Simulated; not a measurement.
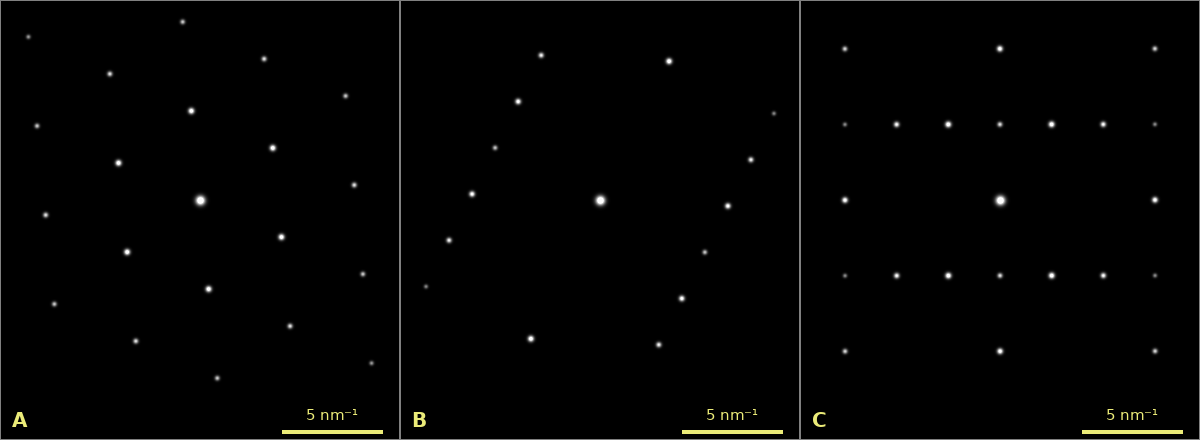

Simulated selected-area electron diffraction patterns (200 kV, kinematic approximation, thin crystal, B = 0.5 Å² for all atoms).

All three come from Pd, space group P6/mmm (No. 191), a = 4.470 Å, c = 2.645 Å (hexagonal axes). Structure: the input geometry of an electronic-structure calculation (not necessarily at equilibrium); the starting structure was generated, so it need not be a known form of this composition.

```cif
data_structure
_symmetry_space_group_name_H-M 'P6/mmm'
_symmetry_Int_Tables_number 191
_cell_length_a 4.4699
_cell_length_b 4.4699
_cell_length_c 2.6451
_cell_angle_alpha 90.000
_cell_angle_beta 90.000
_cell_angle_gamma 120.000
_cell_volume 45.77
loop_
_atom_site_label
_atom_site_type_symbol
_atom_site_symmetry_multiplicity
_atom_site_Wyckoff_symbol
_atom_site_fract_x
_atom_site_fract_y
_atom_site_fract_z
_atom_site_occupancy
Pd1 Pd 1 a 0.00000 0.00000 0.00000 1
Pd2 Pd 2 d 0.33333 0.66667 0.50000 1
```

Question: Assign the zone axes [001], [100], [102] to A, B and C.

Answer: A is [001]: hexagonal net of 2 -1 0 at d = 2.23 Å and 1 1 0 at d = 2.23 Å, at 60.0°. B is [102]: rectangular net of 0 -1 0 (itself too weak to see) at d = 3.87 Å and -2 1 1 at d = 1.71 Å, at 90.0°. C is [100]: rectangular net of 0 1 0 (itself too weak to see) at d = 3.87 Å and 0 0 1 at d = 2.65 Å, at 90.0°.

The run behind this (3 atoms in its input) took 49 s of wall time on 2 threads (processor not recorded). The program was a development build.
